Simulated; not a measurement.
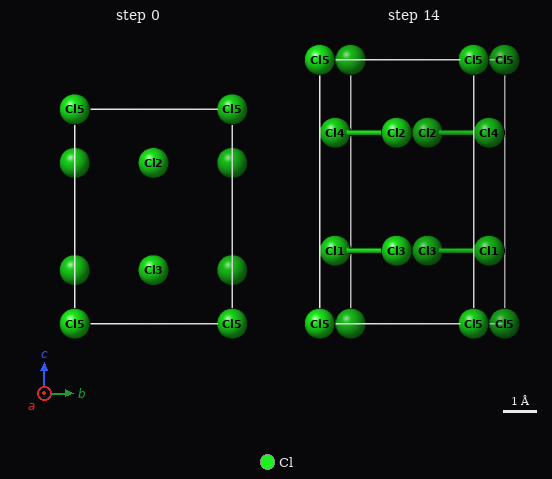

The structure of crystalline Cl (built on the K_65 type) before (left) and after (right) a relaxation, at one scale.

The picture is a ball-and-stick view of the cell of the calculation, seen along the a axis.

Case: K type (Cmmm, No. 65).

Theory: DFT PBE, scalar-relativistic, plane waves, PAW.

The input:
```yaml
crystal:
  lattice:
    - [2.9038764461, -4.3342376353, 0.0]
    - [2.9038764461, 4.3342376353, 0.0]
    - [0.0, 0.0, 6.5649106253]
  atoms:
    - { symbol: Cl, position: [0.5, 0.0, 0.25] }
    - { symbol: Cl, position: [0.0, 0.5, 0.75] }
    - { symbol: Cl, position: [0.0, 0.5, 0.25] }
    - { symbol: Cl, position: [0.5, 0.0, 0.75] }
    - { symbol: Cl, position: [0.0, 0.0, 0.0] }
basis:
  ecutwfc: 420
kpoints:
  mp_grid: { grid: [8, 8, 6] }
hamiltonian:
  xc: pbe
scf:
  occupations: { method: gaussian, width: 0.1 }
output:
  forces: true
  stress: true
  eigenvalues: true
relax:
  adjacent_minimum: "off"
  f_tol: 0.01
  max_steps: 80
  cell: { stress_tol: 0.05 }
```

Q: Summarise the run.

A: Over 12 accepted moves (14 points after the start) the energy falls by 345 meV per atom. The largest force component goes from 0.043 to under 0.0001 eV/Å. Pressure: −3.15 GPa at the start and 0.01 GPa at the end. The SCF was repeated twice at an unchanged geometry on a basis and grid sized afresh for the cell, which shifted the energy by 3.3 meV per atom at most. The largest moves relative to the cell, 0.21 Å, are those of Cl1, Cl2, Cl3 and Cl4. Cl1 goes along +c. Cell: a = b 5.217 → 5.566 Å (+6.7 %), c 6.565 → 8.082 Å (+23.1 %), γ 112.4° → 132.0°. Volume +12.6 %. Near-neighbour distances that change, for instance: Cl1–Cl3 2.904 → 2.264 Å. New near contacts form: Cl1–Cl3 (2.90 → 2.26 Å), Cl2–Cl4 (2.90 → 2.26 Å). The space group stays Cmmm (No. 65). The run took roughly 5 core-minutes on a shared host.

Limits of the set-up: an odd number of electrons was run without spin polarisation, which fails if the electron would localise.
